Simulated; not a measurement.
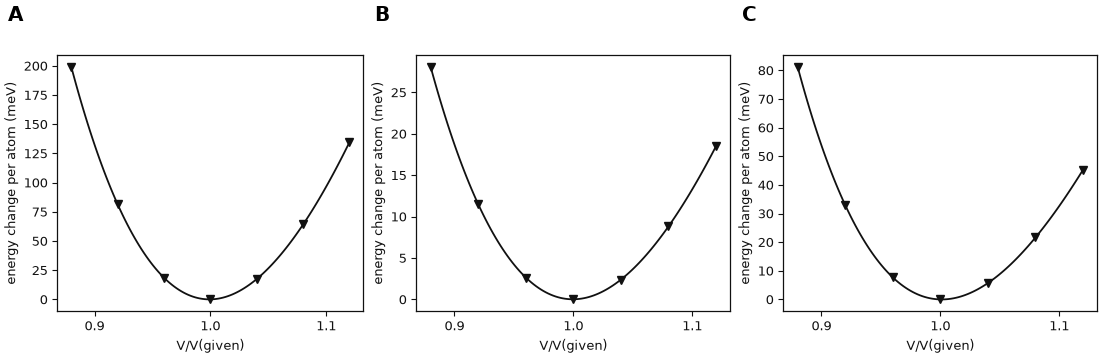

Each panel shows the energy change per atom against V/V(given) for one of these solids: Ag, P6_3/mmc (No. 194), 19.3 Å³/atom; Mg, Pm-3m (No. 221), 29.5 Å³/atom; Mo, P6_3/mmc (No. 194), 16.7 Å³/atom.

Calculation: plane-wave DFT, scalar-relativistic PAW made under PBE with cores redone for the functional, no dispersion; the given relaxed cell is scaled uniformly, energy at zero smearing counts from the unscaled cell, pressure at the given Fermi-Dirac smearing is positive in compression. Level: BLYP, no spin polarisation.

### Match the panels to the solids.

A is Mo (energy change per atom from 0 meV to 199 meV, V0 16.72 Å³/atom, B0 215 GPa); B is Mg (energy change per atom from 0.00 meV to 28.05 meV, V0 29.53 Å³/atom, B0 16.9 GPa); C is Ag (energy change per atom from 0.00 meV to 81.15 meV, V0 19.32 Å³/atom, B0 68.7 GPa).

Cost: 21 timed runs behind this (BLYP equation of state) needed 0.42 to 8 s of wall time each (median 4.5 s), on 2 threads of Arm Neoverse V1 or Intel Xeon Platinum 8375C (Ice Lake). The hosts were shared with other jobs. The program was a development build.
